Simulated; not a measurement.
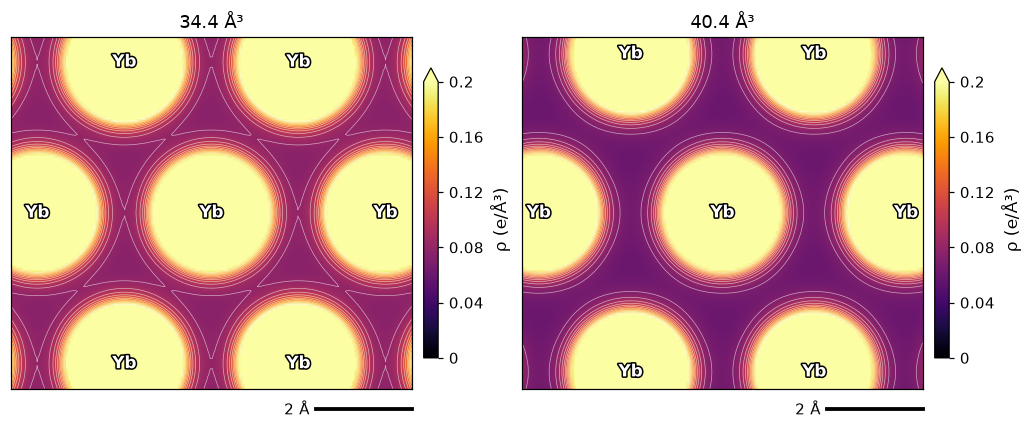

Yb. The valence pseudo-density of cells scaled evenly to different volumes (given per atom above each panel), on the (001) plane of each (indices in the axes of the cell below), at one length scale and on one colour scale.

A generated structure, not necessarily the stable one; computed without spin polarisation; no Hubbard U on the f states and no spin–orbit coupling.

Theory: DFT, BLYP, plane waves (420 eV) with PAW, scalar-relativistic.

The largest cell:

```
Yb
1.0
     3.85264    0.00000    0.00000
    -1.92632    3.33648    0.00000
     0.00000    0.00000   12.57688
Yb
4
Cartesian
  0.0000 0.0000 0.0000
  0.0000 0.0000 6.2884
  0.0000 2.2243 3.1442
  1.9263 1.1121 9.4327
```

| volume (Å³/atom) | Yb–Yb contact in the plane (Å) | ρ at its midpoint (e/Å³) | pressure (GPa) | 
| --- | --- | --- | --- |
| 34.43 | 3.652 | 0.080 | 1.5 | 
| 35.93 | 3.704 | ? | ? | 
| 40.42 | 3.853 | 0.065 | −1.1 | 

### What values belong in the row with question marks?

Over the known rows ln ρ falls by 1.03 per Å of Yb–Yb distance (the line through the two), which gives 0.076 e/Å³ at 3.704 Å; the calculation gives 0.076 e/Å³. For the pressure, a straight line in volume between the neighbouring rows gives 0.8 GPa; the calculation gives 0.7.

Cost: 3 timed runs behind this (BLYP equation of state; inputs of 4 atoms) took 14 to 16 s of wall time each, on 2 threads of Intel Xeon Platinum 8375C (Ice Lake). Launch command: `dft run input.yaml --threads 2 --pin off --max-ram 5120MiB --backend cpu --events-out ev --progress --plain --runs-dir out`. The hosts were shared, and the program was a development build.
